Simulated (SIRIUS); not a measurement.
**A series of single points on Nb**

System: Nb (Pm-3m, 3 atoms in the cell).
Method: Kohn-Sham DFT of a periodic cell, PBE, dojo-sr-pbe-0.4.1-standard, no spin polarisation (SIRIUS 7.10.0).

The 7 runs differ only in the geometry, by an even scaling of the cell at fixed fractional positions. The structure was built on a prototype by a generator; it need not be a known phase.

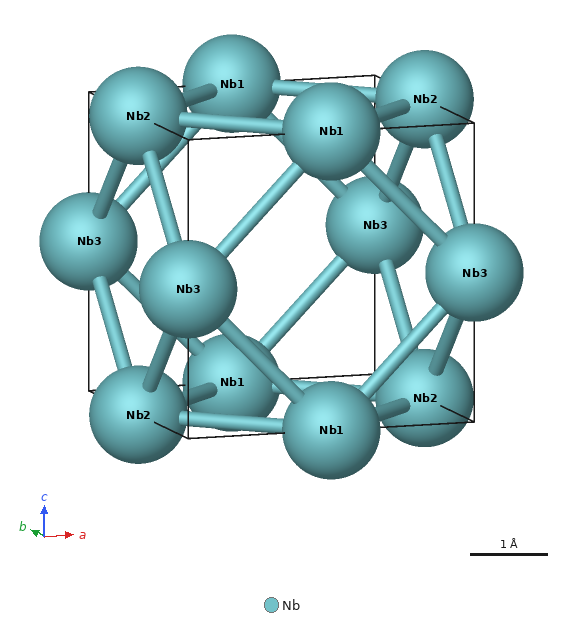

Figure 1. The structure of run 4 (ball-and-stick view of the cell of the calculation, seen slightly off an axis; atoms are numbered from 1 in the order of the input). An atom can appear more than once, as a periodic image.

### Input of run 4
```
{
  "control": {
    "processing_unit": "cpu",
    "verbosity": 2,
    "num_bands_to_print": 29,
    "print_forces": true,
    "print_stress": true
  },
  "parameters": {
    "electronic_structure_method": "pseudopotential",
    "xc_functionals": ["XC_GGA_X_PBE", "XC_GGA_C_PBE"],
    "gk_cutoff": 9.1,
    "pw_cutoff": 18.2,
    "ngridk": [7, 7, 7],
    "shiftk": [0, 0, 0],
    "smearing": "fermi_dirac",
    "smearing_width": 0.0018374661,
    "num_bands": 29,
    "num_mag_dims": 0,
    "num_dft_iter": 100,
    "energy_tol": 1e-08,
    "density_tol": 1e-06
  },
  "iterative_solver": {
    "type": "davidson",
    "min_tolerance": 1e-09,
    "tolerance_scale": [0.1, 0.25]
  },
  "mixer": {
    "type": "anderson",
    "beta": 0.7,
    "max_history": 8
  },
  "settings": {
    "tol_ne": 1e-10,
    "pseudo_grid_cutoff": 6.5
  },
  "unit_cell": {
    "lattice_vectors": [
      [1.0, 0.0, 0.0],
      [0.0, 1.0, 0.0],
      [0.0, 0.0, 1.0]
    ],
    "lattice_vectors_scale": 7.5310877299,
    "atom_coordinate_units": "lattice",
    "atom_types": ["Nb"],
    "atom_files": {
      "Nb": "Nb.json"
    },
    "atoms": {
      "Nb": [
        [0.5, 0.0, 0.0],
        [0.0, 0.5, 0.0],
        [0.0, 0.0, 0.5]
      ]
    }
  }
}
```

Command:
```bash
upf_to_json Nb.upf
OMP_NUM_THREADS=1 sirius.scf --input=sirius.json --output=out.json --task=0
```

Run 6 has the same physical settings and fractional positions; its lattice vectors (Å) are:
```
   4.037724    0.000000    0.000000
   0.000000    4.037724    0.000000
   0.000000    0.000000    4.037724
```

### Results, with one run withheld

```csv
run,volume per atom (Å³),"free energy per atom, from the lowest run given (meV)",pressure (GPa)
1,19.833,33.77,8.67
2,20.255,14.98,5.58
3,20.677,3.96,2.77
4,21.099,0.00,0.22
5,21.521,2.46,−2.11
6,21.943,?,?
7,22.365,24.38,−6.15
```

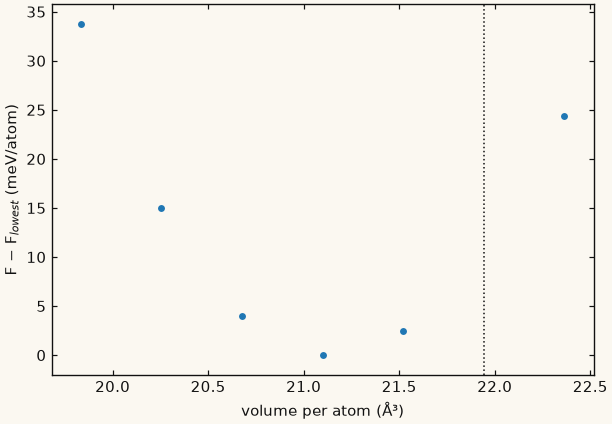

Figure 2. Free energy per atom of the runs given; the dotted line marks run 6.

Fit the runs given and predict run 6.

A cubic polynomial in V^(−2/3) (the Birch–Murnaghan form), fitted to the 6 runs given, misses them by under 0.01 meV per atom. With x = V^(−2/3) − 0.13167 Å⁻², it reads F = 0.78015 + 1845.7 x + 1.0462e+06 x² − 1.0185e+06 x³ (meV per atom). At run 6 it gives 10.76 meV per atom, and the run itself gives 10.76. The slope of the fit gives a pressure −dF/dV of −4.19 GPa there, and the run prints −4.22 GPa. The fit has its minimum at 21.142 Å³ per atom, where V d²F/dV² gives 121 GPa: the bulk modulus at this level, since symmetry fixes the shape and the positions.

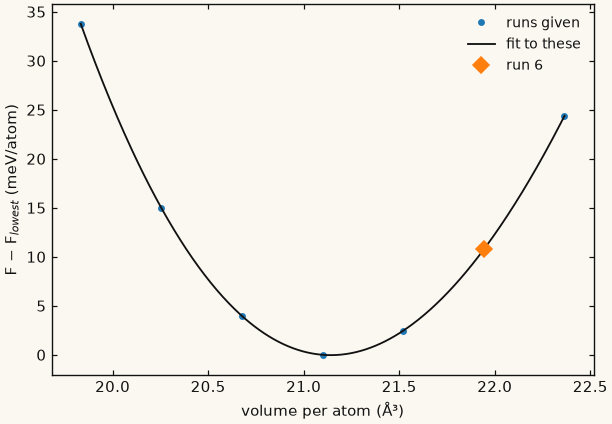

Figure 3. The fit and the withheld run.

### Some lines of the output (run 6)
```
[...]
[find] Total energy                   :    -186.74799277 (Ha),    -373.49598555 (Ry)
[find] Free energy (E-TS)             :    -186.75009526 (Ha),    -373.50019052 (Ry)
[find] Efermi                         :       0.52753042
[find] Total energy                   :    -186.74799311 (Ha),    -373.49598622 (Ry)
[find] Free energy (E-TS)             :    -186.75009554 (Ha),    -373.50019108 (Ry)
[find] Efermi                         :       0.52754224
[find] Total energy                   :    -186.74799304 (Ha),    -373.49598608 (Ry)
[find] Free energy (E-TS)             :    -186.75009558 (Ha),    -373.50019117 (Ry)
[find] Efermi                         :       0.52753643
[find] Total energy                   :    -186.74799307 (Ha),    -373.49598614 (Ry)
[find] Free energy (E-TS)             :    -186.75009559 (Ha),    -373.50019119 (Ry)
[find] Efermi                         :       0.52753738
[find] Total energy                   :    -186.74799308 (Ha),    -373.49598616 (Ry)
[find] Efermi                         :       0.52753758
```

Timing: 7 timed runs behind this (PBE single point; inputs of 3 atoms) needed 71 to 84 s of wall time each (median 80 s), on one thread of Arm Neoverse V1. The hosts were shared with other jobs.
